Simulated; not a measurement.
```cif
data_structure
_symmetry_space_group_name_H-M 'P 1'
_symmetry_Int_Tables_number 1
_cell_length_a 4.7856
_cell_length_b 4.7856
_cell_length_c 8.2899
_cell_angle_alpha 90.000
_cell_angle_beta 90.000
_cell_angle_gamma 120.000
_cell_volume 164.42
loop_
_atom_site_label
_atom_site_type_symbol
_atom_site_fract_x
_atom_site_fract_y
_atom_site_fract_z
_atom_site_occupancy
Sn1 Sn 0.33333 0.66667 0.95820 1
Sn2 Sn 0.66667 0.33333 0.45820 1
Ag1 Ag 0.33333 0.66667 0.50140 1
Ag2 Ag 0.66667 0.33333 0.00140 1
La1 La 0.00000 0.00000 0.75000 1
La2 La 0.00000 0.00000 0.25000 1
```

Space group P6₃mc; built by placing these elements on a known structure type; not relaxed (largest force 0.5 eV/Å).

Computed with an electronic-structure code, DFT, PAW plane waves, PBE.

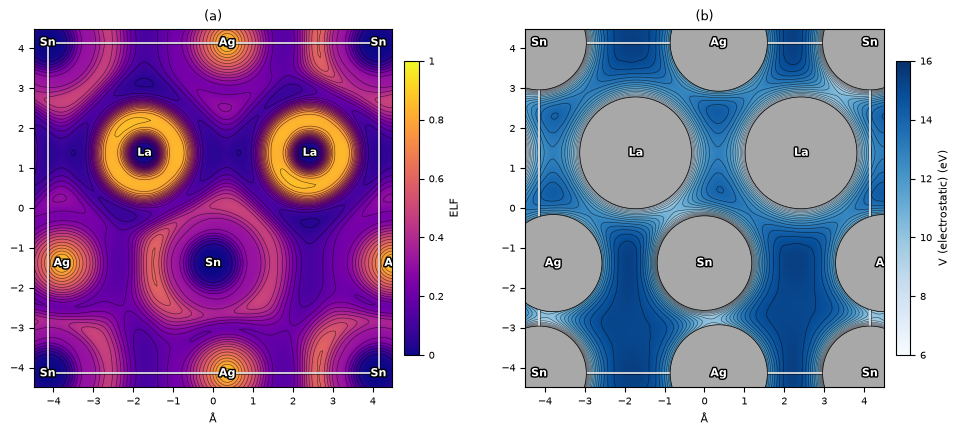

LaAgSn. (a) ELF; (b) electrostatic potential (local pseudopotential plus Hartree) felt by an electron on the (110) plane of the conventional cell. Grey discs cover the atomic cores in the potential map.

Core electrons are frozen (PAW), and the valence fields are smoothed inside the atomic spheres.

### What does the map show?

The plane passes through Sn, Ag and La nuclei. Ag–Sn (2.79 Å): the ELF is about 0.35 at the midpoint: no localised pair shows between them. La–Sn (3.26 Å): the ELF is about 0.25 at the midpoint (no localised pair shows between them). La–Ag (3.45 Å): the ELF is about 0.10 at the midpoint (no shared electron pair shows on this line). The features right at Ag and La lie inside the PAW spheres, where the map follows smoothed inner orbitals and isn't to be read closely. Outside the cores the potential energy rises away from the atoms and is highest about 2.1 Å from the nearest atoms; its zero is arbitrary.

### What Bader charges does the calculation give?

Electrons move from La towards Sn and Ag. Bader charges: Sn −0.74, Ag −0.67 and La +1.42 e.

Timing: the run behind this (6 atoms in its input) needed 51 s of wall time on one thread (processor not recorded). The program was a development build.
